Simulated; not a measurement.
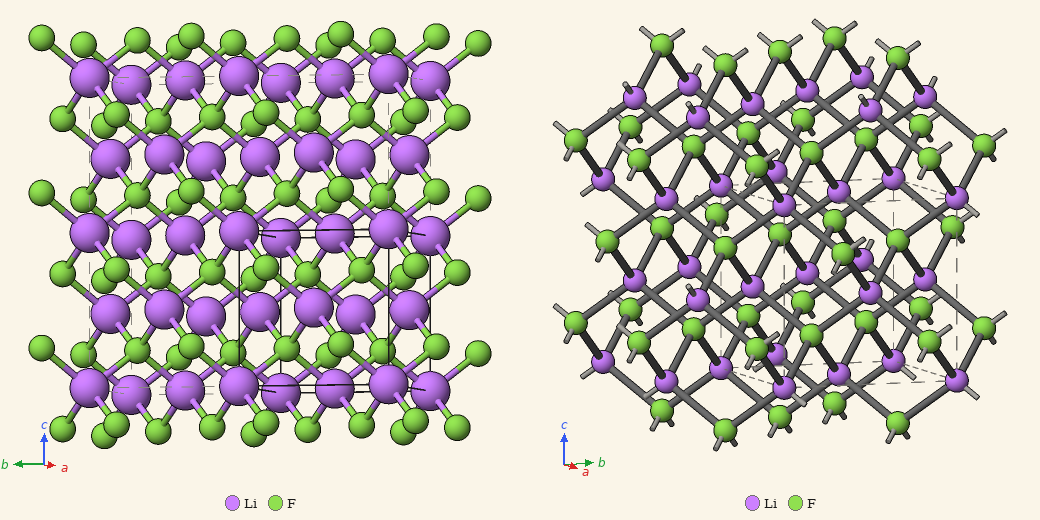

Left: the structure. Right: its underlying net. Nodes are coloured by element. Edges to nodes outside the piece are drawn as stubs.

LiF (space group F-43m, No. 216). Coordinates: the input geometry of an electronic-structure calculation (not necessarily at equilibrium); the starting structure was generated, so it need not be a known form of this composition.

Bonds are taken as F–Li below 2.1 Å. Atoms with one bond or none are removed and atoms with two bonds are replaced by edges, until no such atom is left.

The result is a uninodal 4-connected, three-periodic net: Li and F are 4-connected nodes. It is the dia net, known from diamond, zinc blende and cristobalite. It is a single net, without interpenetration.

```csv
node,links,point symbol,coordination sequence
Li and F,4,6^6,4 12 24 42 64
```

Cost: the PBEsol single point behind this (2 atoms in its input) took 1.8 s of wall time on 4 threads (processor not recorded). The program was a development build.
